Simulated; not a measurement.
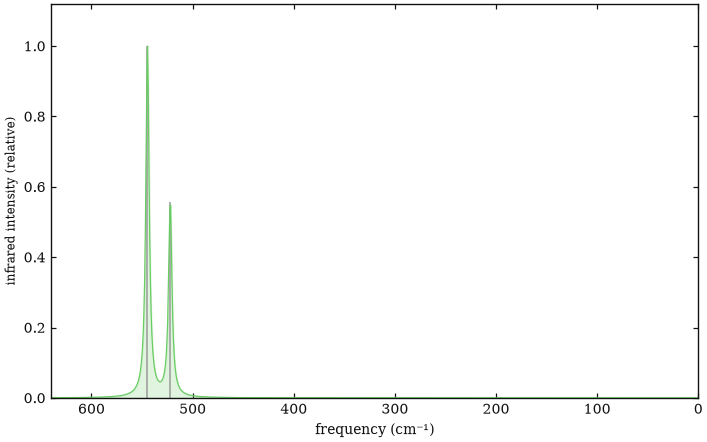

The plot gives the computed infrared spectrum of the zone-centre phonons for GaN, space group P6_3mc (No. 186) (cell built by us, not taken from a database). Lines are broadened by Lorentzians of 4 cm⁻¹ full width; the spectrum is scaled to its strongest line. These are zero-field (TO) frequencies; inactive modes don't show.

Structure:
```
Ga N
1.0
     3.18260    0.00000    0.00000
    -1.59130    2.75622    0.00000
     0.00000    0.00000    5.18539
Ga N
2 2
Direct
  0.33333 0.66667 0.99920
  0.66667 0.33333 0.49920
  0.33333 0.66667 0.37580
  0.66667 0.33333 0.87580
```

Method: perturbation theory at the zone centre of a relaxed insulator, optical modes (intensities summed over a level), dielectric tensors and Born charges, a negative frequency is imaginary, spin-unpolarised plane waves. Level: PBEsol.

periodic directions 3; potentials PAW; wave cutoff 420 eV; k mesh 9×9×4.

**Which are the strongest infrared lines?**

The strongest infrared line is at 544.6 cm⁻¹, followed by 522.1 (56 % of it).

Note: response not fully shown to be converged on the k mesh.

Cost: the PBEsol phonon run behind this took 73 s on 4 threads of Arm Neoverse V1, with a peak memory of 1.4 GiB. Command: `dft run input.yaml --threads 4 --pin off --max-ram 7372MiB --backend cpu --events-out ev --progress --plain --runs-dir out`. The host was shared, and the program was a development build.
